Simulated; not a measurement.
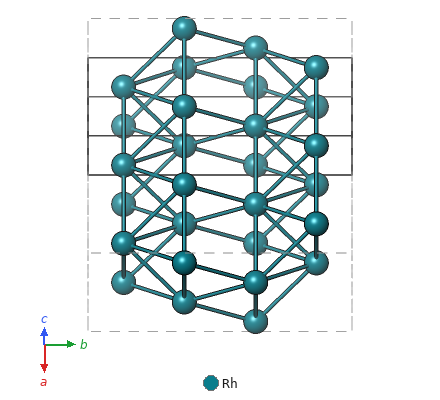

Rh (Cmcm, No. 63): the geometry relaxed with DFT, revPBE, plane waves (420 eV) with PAW, scalar-relativistic; the starting structure was generated, so it need not be a known form of this composition.

Space group Cmcm (No. 63). a = 2.700 Å, b = 8.177 Å, c = 2.725 Å, α = 90.00°, β = 90.00°, γ = 90.00°
```tsv
atom	site	symmetry	x	y	z
Rh	4c	m2m	0.0000	0.6352	0.2500
```

What will a HAADF-like image along [102] show? The image is simulated as a sum over atoms of Z^1.6, blurred by a 0.83 Å probe (no channelling). The probe carries 15 % of its weight in a tail 2.5 times as wide. The display is stretched by a gamma of 0.8; percentages refer to the linear signal. Shot noise and the speckle of an amorphous layer were added.

Answer. The columns repeat on a rectangular net of 1.21 × 4.09 Å (plane group p2mg). All columns are alike (Rh). The shortest distance between visible columns is 1.21 Å in projection. Along the beam the structure repeats every 6.08 Å (by the cell; the image doesn't show it).

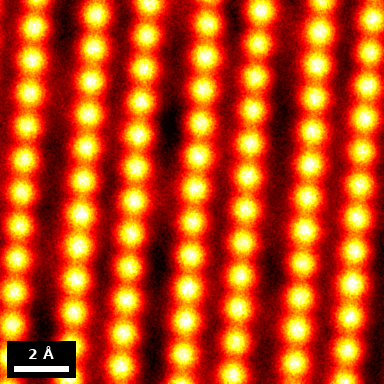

The simulated image.

Cost: the revPBE relaxation behind this (2 atoms in its input) took 3 min of wall time on 2 threads (processor not recorded). The program was a development build.
